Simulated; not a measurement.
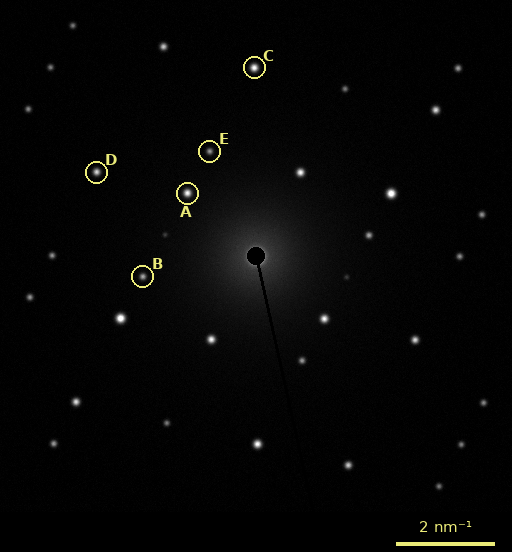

The pattern is a kinematic simulation for 300 kV electrons (no multiple scattering; isotropic B = 0.3 Å²). The zone axis points towards the electron source and the pattern is seen from the source side.

The sample is CBr4, space group C2/c (No. 15), a = 11.894 Å, b = 6.091 Å, c = 11.848 Å, β = 119.54°. Structure: the end point of a relaxation with DFT, PAW plane waves, r2scan; the starting structure was generated, so it need not be a known form of this composition.

Spot A is indexed -1 1 0 and spot B -1 1 2.

### Index the other marked spots.

C = (5/2)A − (3/2)B = -1 1 -3 (d = 2.593 Å). D = (3/2)A + (1/2)B = -2 2 1 (d = 2.711 Å). E = (3/2)A − (1/2)B = -1 1 -1 (d = 4.266 Å).

### Which zone axis is this?

The cross product of A and B is parallel to [110]; every spot obeys hu + kv + lw = 0.

The run behind this (10 atoms in its input) took 3.9 min of wall time on 2 threads of Arm Neoverse V2. The host was shared, and the program was a development build.
